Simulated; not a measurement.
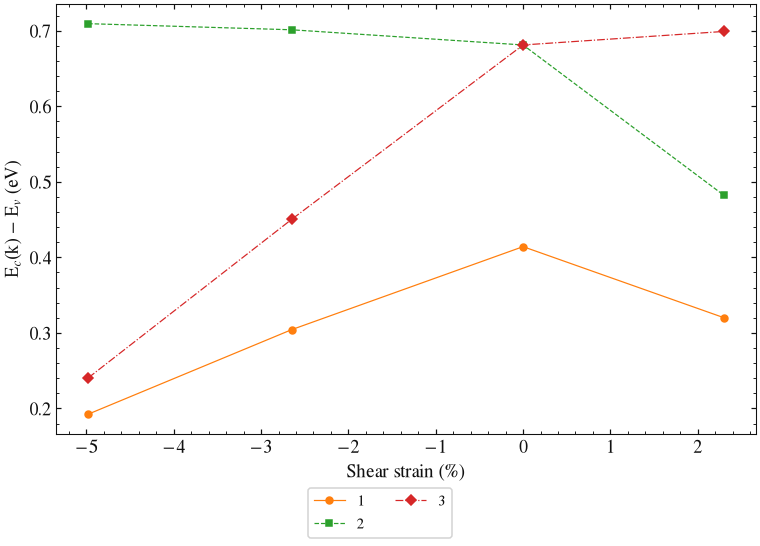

Lowest conduction level at each named k point, counted from the valence-band top at Γ. The curves are numbered.

System: zincblende GaSb, space group F-43m, 2 atoms in the primitive cell, relaxed with r2SCAN; unstrained, cubic a = 6.132 Å. The cell is sheared in the xy plane (engineering strain), and the atoms are relaxed again with r2SCAN. Points keep the names of the unstrained cell; those that the strain makes unlike carry their directions on the cubic axes x, y, z. r2SCAN, built-in PAW set, no spin polarisation, no spin-orbit coupling, 8×8×8 k mesh, 500 eV cutoff, Fermi-Dirac smearing of 0.02 eV.

Question: Which curve belongs to which k point: L [11−1]/[111], L [1−1−1]/[1−11] and Γ?

Answer: 1 is Γ; 2 is L [1−1−1]/[1−11]; 3 is L [11−1]/[111]. Γ goes from 0.19 through a maximum of 0.41 eV near 0 % to 0.32 eV, L [11−1]/[111] rises by 0.46 eV and L [1−1−1]/[1−11] falls by 0.23 eV.

Question: How does the strain split the L points of the conduction band?

Answer: Unstrained, the L points are equivalent. At −4.98 % the lowest conduction level is 0.24 eV at L [11−1]/[111] and 0.71 eV at L [1−1−1]/[1−11] above the valence top, a splitting of 0.47 eV, or 94 meV for each 1 % of strain on average.

The strain splits the threefold valence top at Γ, and levels count from its highest part. The PAW data sets were made with another functional. LDA, GGA and most meta-GGA functionals understate gaps. Spin-orbit coupling is left out, which matters for Sb.

Timing: 4 timed runs behind this (r2SCAN single point; inputs of 2 atoms) took 3 to 8.6 s of wall time each, on 2 to 4 threads of AMD EPYC 7R13 (Zen 3), where recorded. Some hosts were shared, and the program was a development build.
